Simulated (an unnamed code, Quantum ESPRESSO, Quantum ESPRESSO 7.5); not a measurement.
# black phosphorene, 1 layer: biaxial strain by an ASE script

How do the band edges of black phosphorene, 1 layer move against the vacuum when the sheet is stretched?

Program: Quantum ESPRESSO 7.5. Level of theory: plane-wave DFT, PBE, GBRV ultrasoft pseudopotentials (geometry by the unnamed code with PAW datasets; geometry under PBE). Results are calculated unless marked as measured.

## (1) Set-up

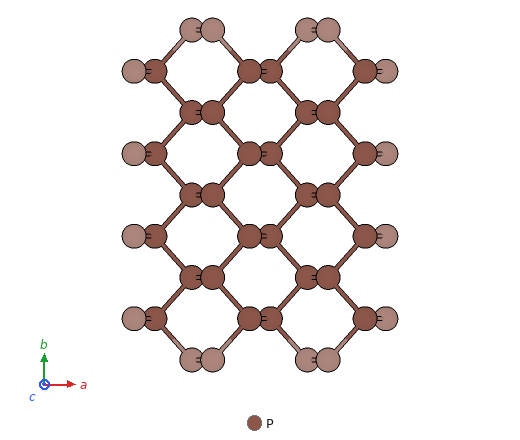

Start, viewed from above; phosphorus brown. 2×3×1 cells are drawn. Some periodic images of atoms are drawn too.

The cell holds 4 atoms: 4 P. Its edges and angles: a = 4.620 Å, b = 3.300 Å, c = 17.240 Å, α = 90.0°, β = 90.0°, γ = 90.0°. It derives from P. Vacuum lies along c.

## (2) Relaxation with the unnamed code

The geometry comes first, from a plane-wave PAW code, so that the later runs on this slab share one structure.

Input file input.yaml:

```yaml
crystal:
  lattice:
    - [4.62, 0.0, 0.0]
    - [0.0, 3.3, 0.0]
    - [0.0, 0.0, 17.24]
  atoms:
    - { symbol: P, position: [0.09, 0.0, 0.4350348028] }
    - { symbol: P, position: [0.41, 0.5, 0.4408352668] }
    - { symbol: P, position: [0.91, 0.0, 0.5649651972] }
    - { symbol: P, position: [0.59, 0.5, 0.5591647332] }
kpoints:
  mp_grid: { grid: [8, 8, 1] }
hamiltonian:
  xc: pbe
scf:
  occupations: { method: fermi_dirac, width: 0.05 }
  convergence: { dr2_threshold: 1.0e-08 }
efield:
  axis: 3
  dipole_correction: true
  ramp_position: 0.97
  ramp_width: 0.04
relax:
  f_tol: 0.01
  cell: { fix: [c, alpha, beta] }
output:
  write_potential: true
  write_density: true
  volumetric_format: npy
```

On the command line:

```bash
$ dft run input.yaml --threads 2 --pin off --max-ram 4096MiB --backend cpu --events-out ev --progress --plain --runs-dir out
```

Numbers of over 12 decimals in the logs are rounded to 6 here.

Output:

```text
Warning: relax.cell: scf.convergence.dr2_threshold = 1e-8 eV is looser than the 4e-10 eV advised for a relaxation that steers and ends on the stress (1e-10 eV for each atom of the cell: 4). What an SCF threshold leaves in a stress goes as its square root, and in the free energy as the threshold itself, and one threshold admits the most on a small cell: [figures from the program's tests cut] Set scf.convergence.dr2_threshold to 4e-10 eV or tighter. The threshold is an SCF's pass mark: one that does not reach it within its budget of iterations ends unconverged, or closes short of it on a stop that the run arms, and scf.convergence.dr2_threshold's page says what that costs each kind of run
Engine: dft, aarch64-unknown-linux-gnu
Pseudopotentials: kind: paw
Pseudopotential: P, paw, valence charge 5, recommended cutoff 420 eV (normal), P.paw
Functional definition: PBE
  parameter kappa = 0.804
  parameter beta = 0.066725
  exchange = pbe_x(kappa = kappa, mu = beta*pi^2/3)
  correlation = pbe_c(beta = beta)
Crystal: 4 atoms, lattice volume = 262.841 Å³
Basis set: ecut = 420 eV, 5205 PW (Γ), exchange–correlation on 64×48×240 points (8 copies of the dense FFT grid, shifted against one another)
Bands: 14, of which v1, the nominal top of the filled ones, is band 10 counted from 1 (9 counted from 0)
Symmetry: 2 space group operations
k-points: 25 of 64 (time reversal used)
Non-local potential: P, projectors of the file, l = 0: 2, l = 1: 2, l = 2: 2
PAW form: soft (Blöchl's): semilocal exchange-correlation on the pseudo side does not see the compensation charge
PAW one-centre angular grid: P, 110 points (default); XC on 64 Gauss nodes
Initial density: superposition of atomic densities (neutral atoms: chi_scale 0, normalization atom), corrected by the library's trained network
Initial wavefunctions: pseudopotential atomic-orbital guess
Functional: x = pbe(κ = 0.804, μ = 0.219515), c = pbe(β = 0.066725)
SCF iter   1: F=—  HF=-3022.553944 eV  |F-HF|=—  |Δ(HF+E_count)|=         —  Δρ=1.48e-3  dr2=9.23e-3  ethr=1.77e-3  p=-0.000 e·Å  D=-3.29e-4 V/Å  ΔV_dip=0.01 eV  dr2_dipole=5.60e-7  V_vac-E_F(+/−)=4.48/4.48 eV  ⟨swp⟩=9.7  Hψ=3142  notcnv=0
efield: sawtooth ramp at fractional position 0.9700 (set: `efield.ramp_position`, or a place that a band, a saddle search or an elastic batch's reference lends), width 0.0400; the density the first Hamiltonian is built on has a dipole p = -0.000 e·Å; the dipole correction subtracts the counter field D = -3.29e-4 V/Å, which shifts the + side's vacuum level by +0.01 eV against the − side's; the planar-averaged density in the ramp window peaks in size at 2.8e-5 e/Å³
preconditioner: auto → Resta (q_TF=auto, 1.776 Å⁻¹)  ε∞=2.4  [insulator: Δε(μ)=0.636 eV  Ē_g=8.704 eV  σ=0.050 eV  W_gap=1.00  n_scr=22 (ndim 8)  ℏωp=10.2 eV  f_vac=0.628  D(μ)=0.00/eV (n_scr^D=0)  ε∞_Penn≈2.4  vacuum switching on, ρ_ref=5.5e-3 e/Å³]
SCF iter   2: F=—  HF=-3022.552546 eV  |F-HF|=—  |Δ(HF+E_count)|=   1.40e-3  Δρ=6.38e-4  dr2=8.57e-4  ethr=4.62e-5  p=-0.000 e·Å  D=-4.47e-5 V/Å  ΔV_dip=0.00 eV  dr2_dipole=2.74e-7  V_vac-E_F(+/−)=4.56/4.56 eV  ⟨swp⟩=2.7  Hψ=867  notcnv=0
SCF iter   3: F=—  HF=-3022.552620 eV  |F-HF|=—  |Δ(HF+E_count)|=   7.40e-5  Δρ=2.43e-4  dr2=1.44e-4  ethr=4.29e-6  p=-0.000 e·Å  D=-1.74e-4 V/Å  ΔV_dip=0.00 eV  dr2_dipole=1.44e-6  V_vac-E_F(+/−)=4.60/4.59 eV  ⟨swp⟩=2.4  Hψ=556  notcnv=0
SCF iter   4: F=—  HF=-3022.552694 eV  |F-HF|=—  |Δ(HF+E_count)|=   7.39e-5  Δρ=5.91e-5  dr2=4.92e-5  ethr=7.21e-7  p=0.001 e·Å  D=4.38e-4 V/Å  ΔV_dip=-0.01 eV  dr2_dipole=1.27e-5  V_vac-E_F(+/−)=4.62/4.62 eV  ⟨swp⟩=2.7  Hψ=632  notcnv=0
SCF iter   5: F=—  HF=-3022.552676 eV  |F-HF|=—  |Δ(HF+E_count)|=   1.79e-5  Δρ=3.40e-5  dr2=1.49e-5  ethr=2.46e-7  p=-0.000 e·Å  D=-2.30e-4 V/Å  ΔV_dip=0.00 eV  dr2_dipole=3.80e-6  V_vac-E_F(+/−)=4.62/4.62 eV  ⟨swp⟩=2.0  Hψ=430  notcnv=0
SCF iter   6: F=—  HF=-3022.552673 eV  |F-HF|=—  |Δ(HF+E_count)|=   3.20e-6  Δρ=1.33e-5  dr2=1.08e-6  ethr=7.43e-8  p=-0.000 e·Å  D=-5.05e-5 V/Å  ΔV_dip=0.00 eV  dr2_dipole=1.67e-7  V_vac-E_F(+/−)=4.62/4.62 eV  ⟨swp⟩=2.0  Hψ=411  notcnv=0
SCF iter   7: F=—  HF=-3022.552691 eV  |F-HF|=—  |Δ(HF+E_count)|=   1.81e-5  Δρ=3.92e-6  dr2=1.08e-7  ethr=5.39e-9  p=-0.000 e·Å  D=-1.63e-5 V/Å  ΔV_dip=0.00 eV  dr2_dipole=1.78e-8  V_vac-E_F(+/−)=4.62/4.62 eV  ⟨swp⟩=2.4  Hψ=525  notcnv=0
SCF iter   8: F=-3022.552691 eV  HF=-3022.552691 eV  |F-HF|=1.42e-9  |Δ(HF+E_count)|=   2.90e-8  Δρ=9.27e-7  dr2=3.81e-9  ethr=5.00e-11  p=-0.000 e·Å  D=-3.63e-6 V/Å  ΔV_dip=0.00 eV  dr2_dipole=6.88e-10  V_vac-E_F(+/−)=4.62/4.62 eV  ⟨swp⟩=9.9  Hψ=2971  notcnv=0
SCF 1 converged in 8 iterations: F = -3022.552691 eV  dr2 = 3.81e-9
  greatest PAW one-centre occupation: 0.815 electrons in one spin orbital (limit 2), on the P atom at site 2 (counted from 0), in its partial waves of l = 0
relax step   1: F+E_penalty+E_count = -3022.55269101 eV  Δ(F+E_penalty+E_count) = +0.000e0 eV  max|allowed force component| = 1.017e0 eV/Å  Δτ_max = 0.0000 Å  P = -0.080 GPa  Ω = 262.841 Å³  fix = [c, alpha, beta]  reactions: c -0.357 GPa; beta +0.102 GPa/rad  (8 SCF iters, accepted)
Crystal: 4 atoms, lattice volume = 264.443 Å³
Basis set: ecut = 420 eV, 5233 PW (Γ), exchange–correlation on 64×48×240 points (8 copies of the dense FFT grid, shifted against one another)
Initial density: handed on by an earlier stage of this run
Initial wavefunctions: those handed on with the density
iter 1 solved again at ethr=4.26e-4 eV; its pass at ethr=3.10e-3 eV (dr2=8.52e-2 eV) is discarded
SCF iter   1: F=—  HF=-3022.591481 eV  |F-HF|=—  |Δ(HF+E_count)|=         —  Δρ=5.32e-3  dr2=8.43e-2  ethr=4.26e-4  p=-0.000 e·Å  D=-3.84e-6 V/Å  ΔV_dip=0.00 eV  dr2_dipole=9.69e-10  V_vac-E_F(+/−)=4.63/4.63 eV  ⟨swp⟩=1.7  Hψ=3501  notcnv=0
efield: sawtooth ramp at fractional position 0.9700 (set: `efield.ramp_position`, or a place that a band, a saddle search or an elastic batch's reference lends), width 0.0400; the density the first Hamiltonian is built on has a dipole p = -0.000 e·Å; the dipole correction subtracts the counter field D = -3.84e-6 V/Å, which shifts the + side's vacuum level by +0.00 eV against the − side's; the planar-averaged density in the ramp window peaks in size at 2.7e-7 e/Å³
preconditioner: auto → Resta (q_TF=auto, 1.774 Å⁻¹)  ε∞=2.4  [insulator: Δε(μ)=0.709 eV  Ē_g=8.728 eV  σ=0.050 eV  W_gap=1.00  n_scr=22 (ndim 8)  ℏωp=10.2 eV  f_vac=0.626  D(μ)=0.00/eV (n_scr^D=0)  ε∞_Penn≈2.4  vacuum switching on, ρ_ref=5.5e-3 e/Å³]
[...]
SCF iter   7: F=—  HF=-3022.650492 eV  |F-HF|=—  |Δ(HF+E_count)|=   3.35e-8  Δρ=1.82e-6  dr2=3.19e-8  ethr=7.42e-10  p=0.000 e·Å  D=1.10e-5 V/Å  ΔV_dip=-0.00 eV  dr2_dipole=7.61e-9  V_vac-E_F(+/−)=4.59/4.59 eV  ⟨swp⟩=2.4  Hψ=597  notcnv=0
SCF iter   8: F=—  HF=-3022.650492 eV  |F-HF|=—  |Δ(HF+E_count)|=   6.31e-9  Δρ=1.26e-6  dr2=3.01e-8  ethr=5.00e-11  p=-0.000 e·Å  D=-1.17e-5 V/Å  ΔV_dip=0.00 eV  dr2_dipole=8.24e-9  V_vac-E_F(+/−)=4.59/4.59 eV  ⟨swp⟩=10.3  Hψ=2447  notcnv=0
SCF iter   9: F=-3022.650492 eV  HF=-3022.650492 eV  |F-HF|=6.89e-9  |Δ(HF+E_count)|=   2.37e-9  Δρ=5.75e-7  dr2=6.08e-9  ethr=5.00e-11  p=-0.000 e·Å  D=-5.29e-6 V/Å  ΔV_dip=0.00 eV  dr2_dipole=1.68e-9  V_vac-E_F(+/−)=4.59/4.59 eV  ⟨swp⟩=8.0  Hψ=2330  notcnv=0
SCF 3 converged in 9 iterations: F = -3022.650492 eV  dr2 = 6.08e-9
  greatest PAW one-centre occupation: 0.810 electrons in one spin orbital (limit 2), on the P atom at site 0 (counted from 0), in its partial waves of l = 0
relax step   3: F+E_penalty+E_count = -3022.65049213 eV  Δ(F+E_penalty+E_count) = -8.640e-2 eV  max|allowed force component| = 1.370e-1 eV/Å  Δτ_max = 0.0773 Å  P = +0.007 GPa  Ω = 263.399 Å³  energy of the carried Pulay correction = -2.102e-5 eV  fix = [c, alpha, beta]  reactions: c -0.047 GPa; beta -0.206 GPa/rad  (9 SCF iters, accepted)
[...]
relax step   4: F+E_penalty+E_count = -3022.65448607 eV  Δ(F+E_penalty+E_count) = -3.994e-3 eV  max|allowed force component| = 5.770e-3 eV/Å  Δτ_max = 0.0176 Å  P = +0.006 GPa  Ω = 263.538 Å³  energy of the carried Pulay correction = -2.625e-5 eV  fix = [c, alpha, beta]  reactions: c +0.003 GPa; beta +0.003 GPa/rad  (7 SCF iters, accepted)
Initial wavefunctions: pseudopotential atomic-orbital guess (no wavefunctions were taken with the density)
iter 1 solved again at ethr=2.07e-6 eV; its pass at ethr=3.10e-3 eV (dr2=4.14e-4 eV) is discarded
SCF iter   1: F=—  HF=-3022.654503 eV  |F-HF|=—  |Δ(HF+E_count)|=         —  Δρ=1.60e-6  dr2=1.74e-9  ethr=2.07e-6  p=0.000 e·Å  D=1.22e-6 V/Å  ΔV_dip=-0.00 eV  dr2_dipole=1.43e-10  V_vac-E_F(+/−)=4.59/4.59 eV  ⟨swp⟩=3.3  Hψ=4180  notcnv=0
efield: sawtooth ramp at fractional position 0.9700 (set: `efield.ramp_position`, or a place that a band, a saddle search or an elastic batch's reference lends), width 0.0400; the density the first Hamiltonian is built on has a dipole p = 0.000 e·Å; the dipole correction subtracts the counter field D = 1.22e-6 V/Å, which shifts the + side's vacuum level by -0.00 eV against the − side's; the planar-averaged density in the ramp window peaks in size at 1.3e-7 e/Å³
eigensolver tolerance schedule: the retry pair's looser diagonalisation over-reported the residual by 237643.80 of it (diagonalisation noise at an unbounded share of the residual, at the tolerance the schedule requests for it); recorded, not acted on — ethr = c·dr2/N_el stays at c = 1.0e-1
preconditioner: auto → Resta (q_TF=auto, 1.775 Å⁻¹)  ε∞=2.4  [insulator: Δε(μ)=0.901 eV  Ē_g=8.754 eV  σ=0.050 eV  W_gap=1.00  n_scr=22 (ndim 8)  ℏωp=10.2 eV  f_vac=0.626  D(μ)=0.00/eV (n_scr^D=0)  ε∞_Penn≈2.4  vacuum switching on, ρ_ref=5.6e-3 e/Å³]
SCF iter   2: F=—  HF=-3022.654516 eV  |F-HF|=—  |Δ(HF+E_count)|=   1.24e-5  Δρ=1.01e-6  dr2=2.12e-9  ethr=8.71e-12  p=-0.000 e·Å  D=-1.85e-6 V/Å  ΔV_dip=0.00 eV  dr2_dipole=1.70e-10  V_vac-E_F(+/−)=4.59/4.59 eV  ⟨swp⟩=15.4  Hψ=3657  notcnv=0
SCF iter   3: F=-3022.654516 eV  HF=-3022.654516 eV  |F-HF|=3.52e-7  |Δ(HF+E_count)|=   2.75e-7  Δρ=6.58e-7  dr2=4.22e-10  ethr=8.71e-12  p=0.000 e·Å  D=3.33e-7 V/Å  ΔV_dip=-0.00 eV  dr2_dipole=1.21e-11  V_vac-E_F(+/−)=4.59/4.59 eV  ⟨swp⟩=7.0  Hψ=2250  notcnv=0
SCF 5 converged in 3 iterations: F = -3022.654516 eV  dr2 = 4.22e-10
relax step   5: F+E_penalty+E_count = -3022.65451626 eV  Δ(F+E_penalty+E_count) = -3.019e-5 eV  max|allowed force component| = 5.764e-3 eV/Å  Δτ_max = 0.0000 Å  P = +0.006 GPa  Ω = 263.538 Å³  fix = [c, alpha, beta]  reactions: c +0.003 GPa; beta +0.003 GPa/rad  stress off target by 1.43e-2 GPa on what of the cell is left free  SCF on the basis re-selected at this cell (its energy is not comparable with the rows above)  (3 SCF iters)
basis re-selected at this cell: Δ(F+E_penalty+E_count) = -3.019e-5 eV, ΔP = +0.000 GPa vs the last step (what re-selecting the basis moved, of the pressure what is left beyond the Pulay correction that the steps carried, after the strain that the cell walked since its last selection, with what the two solves' SCF thresholds leave and, on support functions, any second-order correction that the steps lacked; it is no m [...]
WARN: The input density's exchange-correlation potential varies sharply where the density is thin. Do not read a vacuum level from v_tot or v_xc, or from such a field of the output density. On a cell that repeats whose density bears no net charge and no dipole along the vacuum's axis use v_es (v_loc + v_h of the components); under efield.dipole_correction with no amplitude use v_es + v_field, which holds any external [...]
SCF converged after 3 iterations
Free energy (F): -3022.654516 eV
Harris-Foulkes:  -3022.654516 eV  (|F-HF|=3.52e-7)
Internal energy: -3022.654511 eV  (E = F + TS)
E sigma→0 (E₀):  -3022.654514 eV
Entropy (-TS):   -0.000005 eV (-0.001 meV/atom)
Fermi energy:    -1.081815 eV
Dipole field:    D = -0.000004 V/Å  (p = -0.000005 e·Å, saw-weighted, corrected)
Work function:   Φ+ = 4.5876 eV   Φ− = 4.5875 eV
Levels:          The Fermi level and band energies are counted from a zero that moves with the ramp; work functions are not
--- Per-component energies (eV) ---
  E_band       = -153.274110
  E_kinetic    = 278.567050
  E_local      = -4187.413635  (includes V_loc(G=0)·N_el)
  E_nonlocal   = 135.534908
  E_hartree    = 1945.379902
  E_xc         = -244.210428
  E_vxc        = -240.625473  (∫ρ·V_xc dr)
  E_paw        = -2277.292850  (= ΣΔE_a)
  E_vpaw       = -30.096443  (= ΣTr[D̂ρ^β])
  E_aug_tail   = 0.000013  (compensation charges beyond the density's cutoff)
  E_efield     = 0.000000  (sawtooth field / dipole correction)
  E_vefield    = 0.000013  (∫n·V_field dr)
  E_ewald      = 1326.780530
  E_smearing   = -0.000005  (= −TS)
  E_closure    = -0.000000  (closes the sum)
  Σ components = -3022.654516   (vs F -3022.654516, Δ=0.00e0)
--- Forces (eV/Å), atoms counted from 1 ---
  atom   1  P     -0.00333479    -0.00000000    -0.00162278
  atom   2  P      0.00576361     0.00000000    -0.00072683
  atom   3  P      0.00331931     0.00000000     0.00162369
  atom   4  P     -0.00574806    -0.00000000     0.00072787
  max |Σ_I F_I| component: 1.93e-6 eV/Å
--- Stress (GPa, compression-positive) ---
        0.001882      -0.000000      -0.003107
       -0.000000       0.014312       0.000000
       -0.003107       0.000000       0.002970
  P = ⅓ Tr σ = 0.0064 GPa (0.064 kbar)
--- Band table (eV; the first three rows and the last of 25) ---
  k-point 0: bands = [... 6 lower, -4.8536, -3.2832, -3.1864, -1.5441, -0.6431, 0.0926, 1.1080, 1.7521]
  k-point 1: bands = [... 6 lower, -5.7689, -4.1660, -3.1218, -1.5944, -0.4709, 0.8630, 1.5264, 2.3496]
  k-point 2: bands = [... 6 lower, -5.3861, -4.6422, -3.1339, -1.9559, -0.2672, 0.0144, 1.8231, 1.9539]
  k-point 24: bands = [... 6 lower, -6.0857, -6.0852, -2.6415, -2.6405, 0.8286, 0.8305, 2.2551, 2.2556]
--- Relaxed structure (4 steps of the walk, 4 accepted, 1 SCFs on fresh bases) ---
  F+E_penalty+E_count = -3022.65451626 eV   max|allowed force component| = 5.764e-3 eV/Å   (the final SCF, on the basis selected at the relaxed cell)
  cell:  # Å, volume = 263.5375 Å³
    - [4.629155, 0.0, 0]
    - [0.0, 3.302201, 0.0]
    - [0, 0.0, 17.24]
  atoms:
    - { symbol: P, position: [0.089019, 0.0, 0.438905] }
    - { symbol: P, position: [0.410887, 0.500000, 0.438903] }
    - { symbol: P, position: [0.910981, 0.0, 0.561095] }
    - { symbol: P, position: [0.589113, 0.500000, 0.561097] }
```

Wall time 23 s (2 threads of Arm Neoverse V1, shared host); peak memory 0.43 GiB; 45 s of CPU time.

The steps of the relaxation:

| step | energy less that of the first step (eV) | largest force component (eV/Å) | pressure (GPa) | volume (Å³) |
| --- | --- | --- | --- | --- |
| 1 | 0.0000 | 1.0166 | -0.08 | 262.84 |
| 2 | -0.0114 | 0.5665 | -0.06 | 264.44 |
| 3 | -0.0978 | 0.1370 | 0.01 | 263.40 |
| 4 | -0.1018 | 0.0058 | 0.01 | 263.54 |
| 5* | -0.1018 | 0.0058 | 0.01 | 263.54 |

Relaxation steps marked * repeat the geometry before them on a plane-wave basis chosen anew for their cell, so energy and pressure can jump there.

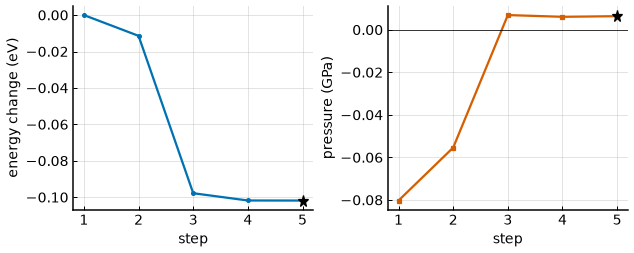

Energy and pressure along the relaxation. Stars mark steps on a basis chosen anew.

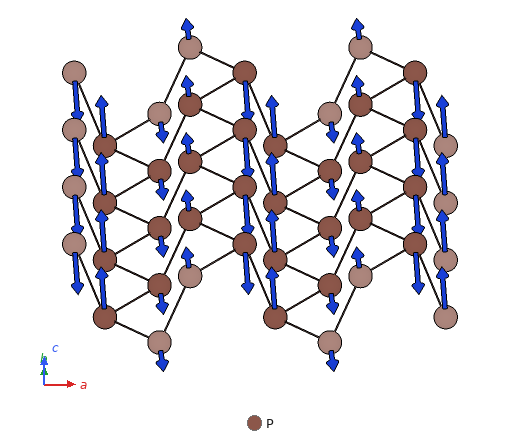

Displacements in the relaxation, exaggerated, measured against the changing cell; the longest in the cell stands for 0.07 Å. 2×3×1 cells are drawn. Some periodic images of atoms are drawn too.

| cell as run | before | after | change |
| --- | --- | --- | --- |
| a (Å) | 4.620 | 4.629 | +0.2 % |
| b (Å) | 3.300 | 3.302 | +0.1 % |

The atoms that moved most (Å, along periodic axes as changes of fractional coordinates times the final cell, across vacuum about the mean position):

| atom | dx | dy | dz | length |
| --- | --- | --- | --- | --- |
| P3 | 0.005 | 0.000 | -0.067 | 0.067 |
| P1 | -0.005 | 0.000 | 0.067 | 0.067 |
| P4 | -0.004 | 0.000 | 0.033 | 0.034 |
| P2 | 0.004 | 0.000 | -0.033 | 0.034 |

Final coordinates:

```xyz
4
Lattice="4.6292 0.0000 0.0000 0.0000 3.3022 0.0000 0.0000 0.0000 17.2400" Properties=species:S:1:pos:R:3
P     0.4121    0.0000    7.5667
P     1.9021    1.6511    7.5667
P     4.2171    0.0000    9.6733
P     2.7271    1.6511    9.6733
```

Numbers from this step:

| Quantity | Value |
| --- | --- |
| free energy | -3022.6545 eV |
| Fermi energy | -1.082 eV |
| gap by band count | 0.9010 eV |
| symmetry operations | 2 |
| dipole along the normal | -5.45e-6 e·Å |
| vacuum level at the upper face over a Fermi level inside the gap | 4.588 eV |
| vacuum level at the lower face over a Fermi level inside the gap | 4.588 eV |

[end of part 1 of 2]

[Logs are printed without paths, hosts, clocks, repeated set-up lines and the standing remarks that a program may print on its own settings, such as how far it seeks lower states.]

[Hosts, paths, dates, database ids (printed as entryN), source tags and the programs' standing remarks are cut or masked in the printed files.]

[Maps of the electrostatic potential energy from the unnamed code leave out the sawtooth potential of an applied field or a dipole correction, so their vacuum need not be flat; planar profiles and work functions include it.]
